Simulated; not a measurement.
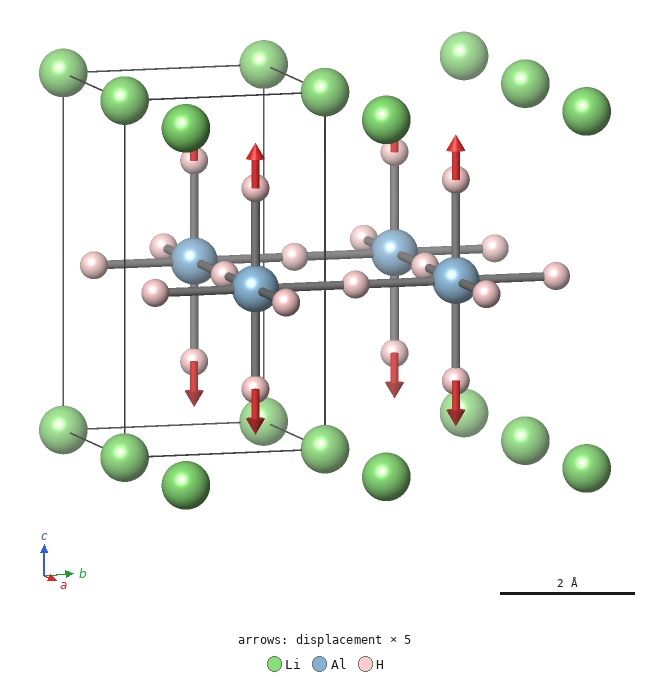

A relaxation of solid LiAlH₄ (built on the RbAlF4-123 type type). The starting structure is drawn; red arrows show the displacements (the part carried along by the change of the cell is left out), magnified 5 times.

A ball-and-stick model of the cell of the calculation, repeated 2 × 2 × 1 with one cell outlined, seen slightly off an axis.

Level of theory: DFT, PBEsol, plane waves, PAW.

Input file:
```yaml
crystal:
  lattice:
    - [3.14444089, 0.0, 0.0]
    - [0.0, 3.14444089, 0.0]
    - [0.0, 0.0, 5.40940942]
  atoms:
    - { symbol: Li, position: [0.0, 0.0, 0.0] }
    - { symbol: Al, position: [0.5, 0.5, 0.5] }
    - { symbol: H, position: [0.5, 0.5, 0.78163173] }
    - { symbol: H, position: [0.5, 0.5, 0.21836827] }
    - { symbol: H, position: [0.5, 0.0, 0.5] }
    - { symbol: H, position: [0.0, 0.5, 0.5] }
kpoints:
  mp_grid: { grid: [6, 6, 4] }
hamiltonian:
  xc: pbesol
scf:
  occupations: { method: fermi_dirac, width: 0.03 }
relax:
  f_tol: 0.01
  cell: {}
  max_steps: 120
output:
  write_density: true
  write_potential: true
  elf: true
  volumetric_format: npy
```

Command:
```bash
dft run input.yaml --threads 2 --pin off --max-ram 2211MiB --backend cpu --events-out ev --progress --plain --runs-dir out
```

> Which element moves most?

Hydrogen: up to 0.14 Å, against 0.00 Å for lithium.

> Describe the change and its energy.

The largest moves relative to the cell, 0.14 Å, are those of H3 and H4. H3 goes along +c. Li and Al stay in place. Cell: a = b 3.144 → 3.309 Å (+5.2 %), c 5.409 → 5.719 Å (+5.7 %). Volume +17.1 %. Some distances before and after: Al2–H3 1.523 → 1.749 Å, Al2–H5 1.572 → 1.654 Å. The space group stays P4/mmm (No. 123). Over 6 accepted moves (8 points after the start) the energy falls by 109 meV per atom. The largest force component goes from 2.6 to 0.0014 eV/Å. The pressure goes from 13.97 to 0.00 GPa. The SCF was repeated twice at an unchanged geometry on a basis and grid sized afresh for the cell, which shifted the energy by 2.1 meV per atom at most. The run took 17 s on 2 threads of Intel(R) Xeon(R) Processor @ 2.50GHz (Skylake/Cascade Lake), with other jobs on the host, peak memory 0.35 GiB.
